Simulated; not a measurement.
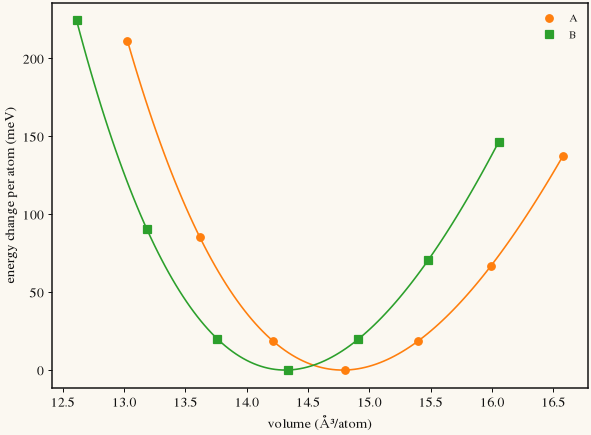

The figure compares two calculations of the energy against volume, each curve from its own zero. The first is for Ru, space group P6/mmm (No. 191).

The cell holds 3 atoms.

How it was computed, with an electronic-structure code: plane-wave DFT, scalar-relativistic PAW made under PBE with cores redone for the functional, no dispersion; the given relaxed cell is scaled uniformly, energy at zero smearing counts from the unscaled cell, pressure at the given Fermi-Dirac smearing is positive in compression. Level: BLYP, no spin polarisation.

wave cutoff 420 eV; smearing width 0.1 eV; k mesh 10×10×13.

In the second, the level changes from BLYP to RPBE, each curve being scaled from that level's own relaxed cell.

Which of A and B is the second calculation, and what did the change do?

B. The equilibrium volume falls from 14.78 to 14.31 Å³/atom (−3.2 %) and the bulk modulus rises from 253 to 278 GPa (+10 %).

V0 and the bulk modulus come from third-order Birch–Murnaghan fits.

Time and hardware: 14 timed runs behind this (inputs of 3 atoms) took 2.4 to 6.3 s of wall time each (median 3.5 s), on 2 threads of Intel Xeon Platinum 8488C (Sapphire Rapids), where recorded. Some hosts were shared, and the program was a development build.
